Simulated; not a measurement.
```yaml
crystal:
  lattice:
    - [3.85182, 0.00000, 0.00000]
    - [-1.92591, 3.33577, 0.00000]
    - [0.00000, 0.00000, 20.97536]
  atoms:
    - { symbol: Na, position: [0.33333, 0.66667, 0.16667] }
    - { symbol: Na, position: [0.00000, 0.00000, 0.50000] }
    - { symbol: Na, position: [0.66667, 0.33333, 0.83333] }
    - { symbol: V, position: [0.00000, 0.00000, 0.00000] }
    - { symbol: V, position: [0.66667, 0.33333, 0.33333] }
    - { symbol: V, position: [0.33333, 0.66667, 0.66667] }
    - { symbol: Se, position: [0.00000, 0.00000, 0.26670] }
    - { symbol: Se, position: [0.66667, 0.33333, 0.60003] }
    - { symbol: Se, position: [0.33333, 0.66667, 0.93337] }
    - { symbol: Se, position: [0.66667, 0.33333, 0.06663] }
    - { symbol: Se, position: [0.33333, 0.66667, 0.39997] }
    - { symbol: Se, position: [0.00000, 0.00000, 0.73330] }
```

Space group R-3m; a generated structure, not necessarily the stable one; built by placing these elements on a known structure type; computed pressure about −3 GPa in this cell; spin-polarised.

The calculation used Kohn-Sham DFT of a periodic cell, PBE, built-in PAW.

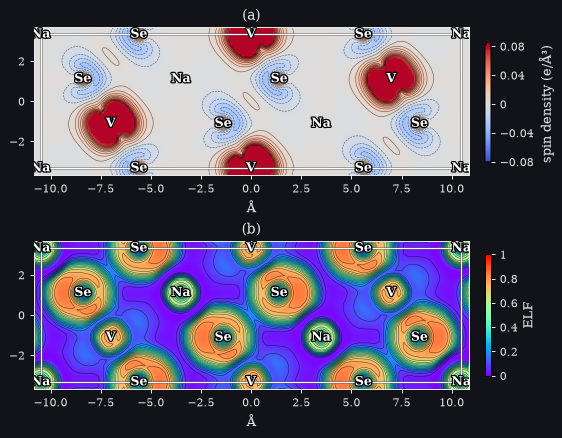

NaVSe2. (a) spin density (up minus down); (b) ELF on the (110) plane of the conventional cell.

Question: What does the map show?

Answer: The section cuts through Na, V and Se sites.
V–Se (2.63 Å): the ELF is about 0.60 at the midpoint.
Na–Se (3.06 Å): the ELF is about 0.50 at the midpoint.
The features right at Na and V lie inside the PAW spheres, where the map follows smoothed inner orbitals and isn't to be read closely.
The spin density sits on V: +1.9 μB (×3) in one cell of 12 atoms, with smaller moments on Se (up to −0.09 μB): parallel moments, as they must be, since the calculation's own cell holds one magnetic site. The cell of the calculation (4 atoms) carries 2.0 μB of net spin moment.

Question: Does the calculation give a band gap?

Answer: It is gapless in this calculation (a metal or semimetal); semilocal functionals without U, or without the true magnetic order, often close the gap of such compounds.

Timing: the PBE single point behind this (4 atoms in its input) took 16 s of wall time on 2 threads of Arm Neoverse V2, with a peak memory of 0.59 GiB. Command: `dft run input.yaml --threads 2 --pin off --max-ram 5120MiB --backend cpu --events-out ev --progress --plain --runs-dir out`. The host was shared with other jobs. The program was a development build.
